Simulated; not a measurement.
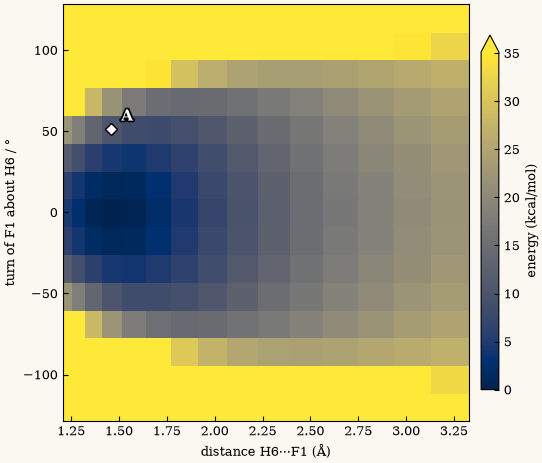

The pair F···CHF₃, charge −1. The turn is about an axis along (0.02, −0.99, −0.12) in the frame of the relaxed pair, normal to the line between the partners. First axis: distance H6···F1. Second axis: turn of F1 about H6. The scan uses a 15 × 15 grid. All energies are given in kcal/mol relative to the lowest grid point. Energies and slopes of some neighbouring points disagree (a jump in structure or state, or too coarse a mesh). These are results of an electronic-structure code, RKS PBE0-D4/def2-SVPD, not measurements.

The picture shows one coloured cell a grid point, one colour for all values above the top of the scale, the point A.

Q: Which way does the force act at A, and how strong is it?

A: A, at distance H6···F1 = 1.461 Å, turn of F1 about H6 = 51.4°, is not a stationary point. The computed force is 23 kcal/mol for each Å towards larger values of distance H6···F1 and 0.46 kcal/mol for each degree towards smaller values of turn of F1 about H6.

The run behind this (6 atoms in its input) took 7.6 min of wall time on one thread of Intel Xeon 6975P-C (Granite Rapids). The host was shared, so the time is rough. The program was a development build.
